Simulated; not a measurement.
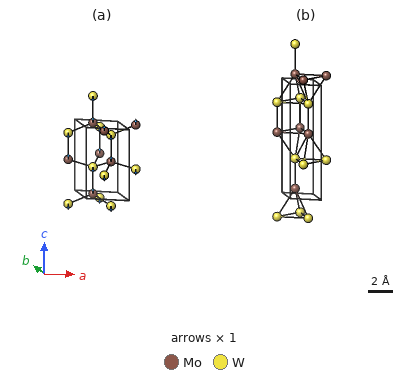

The structure of crystalline MoW (a generated structure, set up in P6_3mc) (coarse preliminary run) before (left) and after (right) a relaxation, at one scale. The blue arrows give the displacements (the part carried along by the change of the cell is left out), at their true length.

Style: ball-and-stick. Shown: the cell of the calculation, slightly off an axis.

Computed with DFT PBE, scalar-relativistic, plane waves, PAW.

Input
```yaml
crystal:
  lattice:
    - [3.81407359, 0.0, 0.0]
    - [-1.90703679, 3.30308462, 0.0]
    - [0.0, 0.0, 6.22196023]
  atoms:
    - { symbol: Mo, position: [0.66666667, 0.33333333, 0.49995336] }
    - { symbol: Mo, position: [0.33333333, 0.66666667, 0.99995336] }
    - { symbol: W, position: [0.66666667, 0.33333333, 0.87590665] }
    - { symbol: W, position: [0.33333333, 0.66666667, 0.37590665] }
basis:
  ecutwfc: 420
kpoints:
  mp_grid: { grid: [6, 6, 4] }
hamiltonian:
  xc: pbe
scf:
  occupations: { method: gaussian, width: 0.1 }
  lower_state_search: "off"
output:
  forces: true
  stress: true
  eigenvalues: true
relax:
  adjacent_minimum: "off"
  f_tol: 0.04
  max_steps: 70
  cell: { stress_tol: 0.4 }
```

Command:
```bash
dft run input.yaml --threads 1 --pin off --max-ram 2560MiB --backend cpu --events-out ev --progress --plain --runs-dir out
```

> Describe what moved and what it gained.

After 23 accepted moves (28 points after the start) the energy has fallen by 1937 meV per atom. The largest force component goes from 0.76 to 0.00062 eV/Å. The pressure goes from 31.62 to 0.02 GPa. The line search rejected the trial steps at points 10, 23 of the run, counted from 0. At 3 points the geometry stayed and the basis and grid were re-selected for the new cell (energy shift of 157 meV per atom at most each time). The largest moves relative to the cell, 0.57 Å, are those of Mo1, Mo2, W3 and W4. W4 goes along −c. Largest moves by element: W 0.57 Å, Mo 0.57 Å. The volume changes by −14.8 %, with a = b 3.814 → 2.774 Å (−27.3 %), c 6.222 → 10.025 Å (+61.1 %). Among the contacts that change: Mo1–Mo1 3.814 → 2.774 Å, W3–W3 3.814 → 2.774 Å, Mo1–W4 2.333 → 2.873 Å, Mo1–W3 2.339 → 2.627 Å. Among the angles between lasting bonds that change: W4–Mo1–W4 109.6° → 57.7°, Mo2–W3–Mo2 109.6° → 57.7°, W3–Mo1–W4 109.3° → 146.1°. The space group stays P6_3mc (No. 186). The run took 2.1 min on 1 thread of Arm Neoverse V2, with other jobs on the host, peak memory 0.34 GiB.
